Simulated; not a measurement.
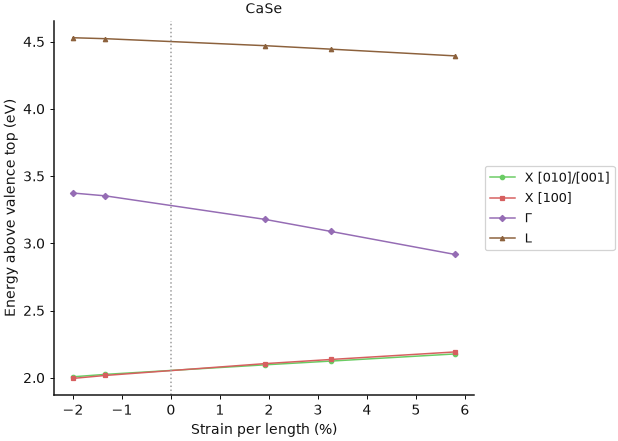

Lowest conduction level at each named k point, counted from the valence-band top at Γ. The names follow the standardised cell of this lattice; in reduced coordinates of the cell that was run, L is (0.5, 0.5, 0.5). One run is left out (dotted line).

System: rocksalt CaSe, space group Fm-3m, 2 atoms in the primitive cell, relaxed with r2SCAN; unstrained, cubic a = 5.935 Å. The cell is strained along x with the other two lengths held; symmetry fixes the atoms. Points keep the names and reduced coordinates of the unstrained primitive cell. Computed with an electronic-structure code: PBE, built-in PAW set, no spin polarisation, no spin-orbit coupling, 8×8×8 k mesh, 420 eV cutoff.

| strain | X [010]/[001] (eV) | X [100] (eV) | Γ (eV) | L (eV) |
| --- | --- | --- | --- | --- |
| −2 % | 2.01 | 2.00 | 3.37 | 4.53 |
| −1.34 % | 2.03 | 2.02 | 3.35 | 4.52 |
| +1.92 % | 2.10 | 2.10 | 3.18 | 4.47 |
| +3.27 % | 2.12 | 2.14 | 3.09 | 4.44 |
| +5.8 % | 2.18 | 2.19 | 2.92 | 4.39 |

Fill in the row for 0 %.

Answer. Fits through the other points give 2.05 eV at X [010]/[001] (a straight line), 2.05 eV at X [100] (a straight line), 3.28 eV at Γ (a parabola) and 4.50 eV at L (a straight line). The run itself gives 2.06, 2.06, 3.29 and 4.50 eV, within 0.01 eV of the estimates.

How fast do the levels move with strain?

Answer. Straight lines through the points have slopes of +22 at X [010]/[001], +25 at X [100], −59 at Γ and −17 at L (meV for each 1 % of strain).

The strain splits the threefold valence top at Γ, and levels count from its highest part. Spin-orbit coupling is left out, which matters for Se. LDA, GGA and most meta-GGA functionals understate gaps.

Time and hardware: 6 timed runs behind this (PBE single point; inputs of 2 atoms) needed 0.83 to 6.1 s of wall time each (median 1.3 s), on 4 threads of Intel Xeon at 2.5 GHz (Skylake/Cascade Lake), where recorded. Launch command of the longest: `dft run input.yaml --threads 4 --pin off --max-ram 4608MiB --backend cpu --events-out ev --progress --plain --runs-dir out`. Some hosts were shared with other jobs. The program was a development build.
